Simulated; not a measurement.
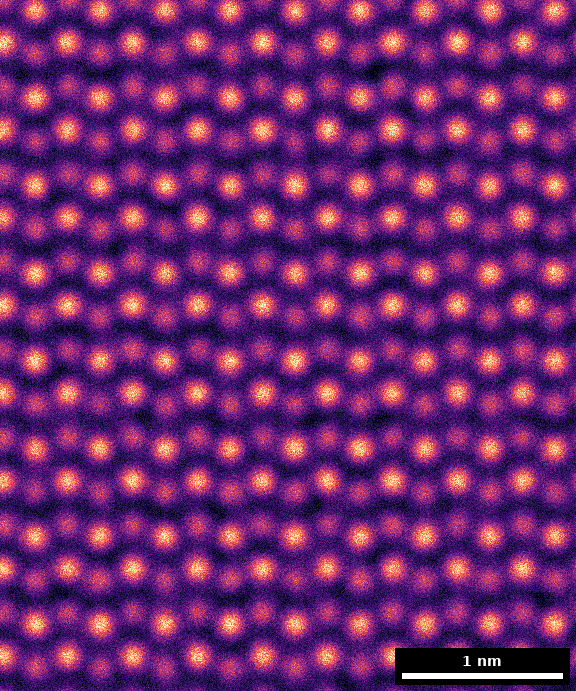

HAADF-like image of InSe (Pnma, No. 62). Simulation: incoherent imaging, intensity Z^1.8 per atom, probe width 1.29 Å, thin sample. The probe carries 15 % of its weight in a tail 2.5 times as wide. The display is stretched by a gamma of 0.8; percentages refer to the linear signal. Shot noise and the speckle of an amorphous layer were added. Atomic positions: the geometry relaxed (final pressure about 1.3 GPa) with DFT, PAW plane waves, pbe; the starting structure was generated, so it need not be a known form of this composition.

```cif
data_structure
_symmetry_space_group_name_H-M 'P 1'
_symmetry_Int_Tables_number 1
_cell_length_a 11.0061
_cell_length_b 4.0748
_cell_length_c 4.5940
_cell_angle_alpha 90.000
_cell_angle_beta 90.000
_cell_angle_gamma 90.000
_cell_volume 206.03
loop_
_atom_site_label
_atom_site_type_symbol
_atom_site_fract_x
_atom_site_fract_y
_atom_site_fract_z
_atom_site_occupancy
In1 In 0.09206 0.25000 0.16009 1
In2 In 0.90794 0.75000 0.83991 1
In3 In 0.40794 0.75000 0.66009 1
In4 In 0.59206 0.25000 0.33991 1
Se1 Se 0.84432 0.25000 0.47639 1
Se2 Se 0.15568 0.75000 0.52361 1
Se3 Se 0.65568 0.75000 0.97639 1
Se4 Se 0.34432 0.25000 0.02361 1
```

Question: Along which zone axis is the crystal seen: [100], [110], [001] or [021]? (Directions equivalent by symmetry count as one.)

Answer: [001]. The projected cells are 3.07 × 3.07 Å, 97° for [100]; 3.82 × 4.59 Å, 90° for [110]; 4.07 × 5.50 Å, 90° for [001]; 2.00 × 11.01 Å, 90° for [021], and the image repeats as the [001] one does.

The run behind this (8 atoms in its input) needed 5.5 min of wall time on 2 threads of Arm Neoverse N1, with a peak memory of 0.72 GiB. The command was `dft run input.yaml --threads 2 --pin off --max-ram 2560MiB --backend cpu --events-out ev --progress --plain --runs-dir out`. The host was shared with other jobs. The program was a development build.
